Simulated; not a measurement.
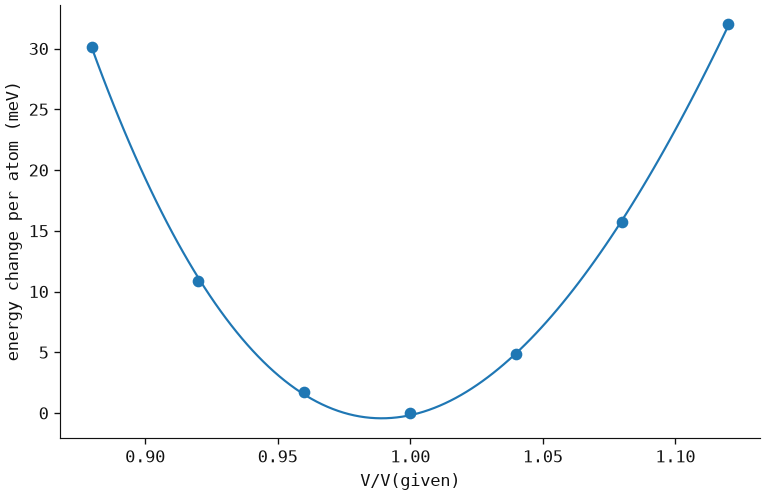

Plotted: energy change per atom against V/V(given).

Method: plane-wave DFT, scalar-relativistic PAW made under PBE with cores redone for the functional, no dispersion; the given relaxed cell is scaled uniformly, energy at zero smearing counts from the unscaled cell, pressure at the given Fermi-Dirac smearing is positive in compression. Level: LDA, no spin polarisation.

Q: For which of these solids was it computed?
A. Ti, Fd-3m (No. 227), 19.3 Å³/atom
B. Re, Pm-3m (No. 221), 16.4 Å³/atom
C. P, P6_3/mmc (No. 194), 14.0 Å³/atom

A: A, Ti: energy change per atom from 0.00 meV to 32.00 meV, V0 19.05 Å³/atom, B0 36.5 GPa. The others give: P, energy change per atom from 0.00 meV to 77.18 meV, V0 13.98 Å³/atom, B0 103 GPa; Re, energy change per atom from 0 meV to 260 meV, V0 16.33 Å³/atom, B0 295 GPa.

Run times: 21 timed runs behind this took 0.9 to 4.5 s of wall time each (median 1.1 s), on 2 threads of Arm Neoverse V1 (where recorded). Some hosts were shared, and the program was a development build.
